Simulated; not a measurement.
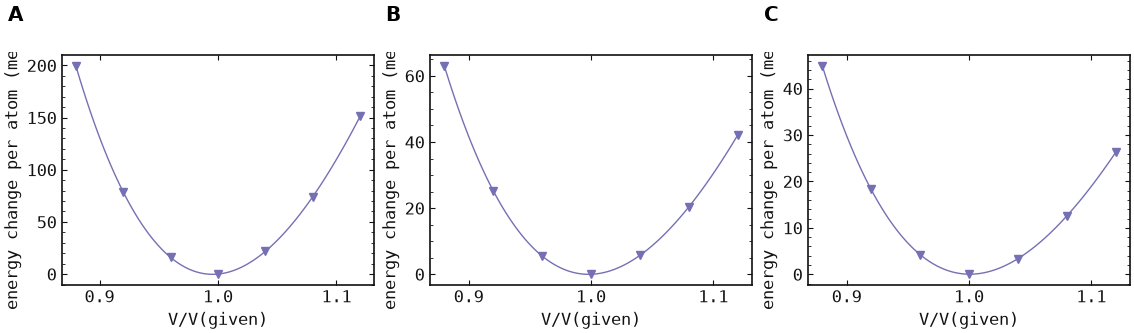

Each panel shows the energy change per atom against V/V(given) for one of these solids: Pb, P6_3/mmc (No. 194), 33.2 Å³/atom; W, Pm-3m (No. 221), 18.6 Å³/atom; Zn, Pm-3m (No. 221), 19.2 Å³/atom.

Computed with an electronic-structure code: plane-wave DFT, scalar-relativistic PAW made under PBE with cores redone for the functional, no dispersion; the given relaxed cell is scaled uniformly, energy at zero smearing counts from the unscaled cell, pressure at the given Fermi-Dirac smearing is positive in compression. Level: RPBE, no spin polarisation.

Which panel belongs to which solid?

A is W (energy change per atom from 0 meV to 200 meV, V0 18.53 Å³/atom, B0 207 GPa); B is Pb (energy change per atom from 0.00 meV to 63.08 meV, V0 33.15 Å³/atom, B0 34.1 GPa); C is Zn (energy change per atom from 0.00 meV to 44.91 meV, V0 19.17 Å³/atom, B0 39.2 GPa).

Cost: 21 timed runs behind this (RPBE equation of state) took 0.42 to 6.1 s of wall time each (median 0.55 s), on 2 threads of Arm Neoverse V1 (where recorded). Some hosts were shared with other jobs. The program was a development build.
